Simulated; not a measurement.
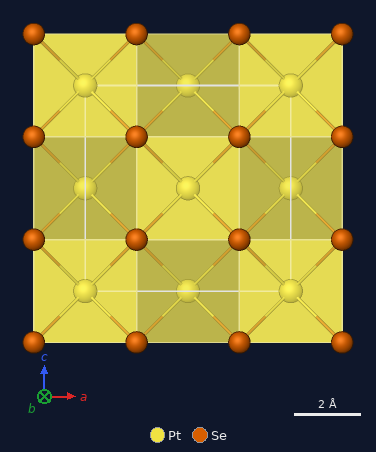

A crystal of PtSe$_{2}$ (built on the fluorite type), before the relaxation. Style: polyhedral. Shown: the conventional cell (4 times the calculation's cell), along the b axis. Lengths and directions refer to the drawn axes.

Computed with an electronic-structure code, DFT, LDA, plane waves, PAW.

Input
```yaml
crystal:
  lattice:
    - [0.0, 3.1459370854, 3.1459370854]
    - [3.1459370854, 0.0, 3.1459370854]
    - [3.1459370854, 3.1459370854, 0.0]
  atoms:
    - { symbol: Pt, position: [0.0, 0.0, 0.0] }
    - { symbol: Se, position: [0.25, 0.25, 0.25] }
    - { symbol: Se, position: [0.75, 0.75, 0.75] }
kpoints:
  mp_grid: { grid: [6, 6, 6] }
hamiltonian:
  xc: lda
scf:
  occupations: { method: fermi_dirac, width: 0.02 }
relax:
  f_tol: 0.005
  cell: {}
```

Command:
```bash
dft run input.yaml --threads 2 --pin off --max-ram 2211MiB --backend cpu --events-out ev --progress --plain --runs-dir out
```

Where does the relaxation end?

The atoms keep their places relative to the cell (all moves are under 0.005 Å). The volume changes by −6.1 %, with a = b = c 6.292 → 6.160 Å (−2.1 %). Some distances before and after: Pt1–Se2 2.724 → 2.667 Å. The space group stays Fm-3m (No. 225). After 2 accepted moves (4 points after the start) the energy has fallen by 91.8 meV per cell of the calculation. All forces vanish by symmetry, so only the cell relaxes. The pressure goes from −7.20 to −0.03 GPa. The line search rejected the trial step at point 1 of the run, counted from 0. The SCF was repeated once at an unchanged geometry on a basis and grid sized afresh for the cell, which shifted the energy by 0.9 meV per cell of the calculation at most. Cost: 4.7 s on 2 threads of Arm Neoverse V1, on a shared host, peak memory 0.33 GiB.

History of the run:

```tsv
step	E − E(0), meV/atom	pressure, GPa	volume, Å³/atom	note
0	0.00	-7.20	20.757	
1	36.54	14.27	17.824	rejected
2	-30.05	-1.28	19.671	
3	-30.88	-0.03	19.481	
4	-30.59	-0.03	19.481	same geometry, new basis
```

Final geometry:

```xyz
3
Lattice="0.0000 3.0801 3.0801 3.0801 0.0000 3.0801 3.0801 3.0801 0.0000" Properties=species:S:1:pos:R:3 pbc="T T T"
Pt    6.1602    6.1602    6.1602
Se    1.5401    1.5401    1.5401
Se    4.6202    4.6202    4.6202
```

After the run, drawn alike:

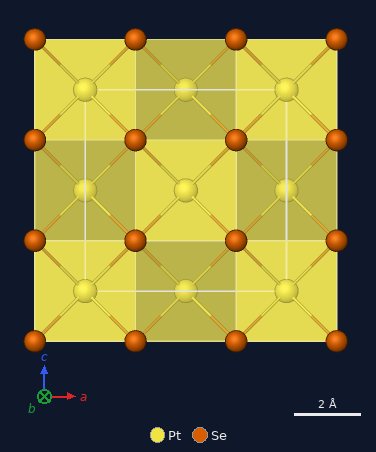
